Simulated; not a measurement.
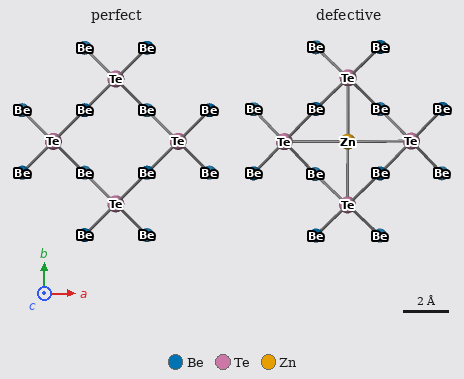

Left: perfect BeTe. Right: the same region with one point defect, after relaxing the atoms in a supercell of 64 sites. The picture is a ball-and-stick view of the atoms within 5.4 Å of one point, in a slice 3.4 Å thick across the line of sight, seen along the c axis.

Computed with DFT, PBEsol, PAW, plane waves. (plane-wave cutoff 420 eV; k-point mesh 1 × 1 × 1; mesh shifted by (0.25, 0.25, 0.25); no spin polarisation) Fermi-Dirac smearing of 0.01 eV. A uniform background neutralises the charged cell. The axes drawn are those of the host's conventional cell.

What kind of defect was made?

Answer. An extra zinc atom is put between the host's atoms (an interstitial).

The charge state of the cell is +2.

How does the lattice respond?

Answer. The Zn atom starts with 4 Be at 2.43 Å, 6 Te at 2.80 Å around its place and ends with 4 Be at 2.51 to 2.53 Å, 6 Te at 2.84 to 2.86 Å. Of the host's atoms, a beryllium atom moves furthest from its site, by 0.12 Å.

Limits of the set-up: the cell is charged, on a uniform background, and energies carry no finite-size correction.

The PBEsol relaxation behind this (65 atoms in its input) took 4.4 s of wall time on one NVIDIA GB200 GPU, with 8 threads of Arm Neoverse V2. Launch command: `dft run in.yaml --threads 8 --pin off --max-ram 118750MiB --runs-dir r --events-out ev --progress --plain --backend cuda --devices 0, --max-vram 170GiB`. The machine was shared, and the program was a development build.
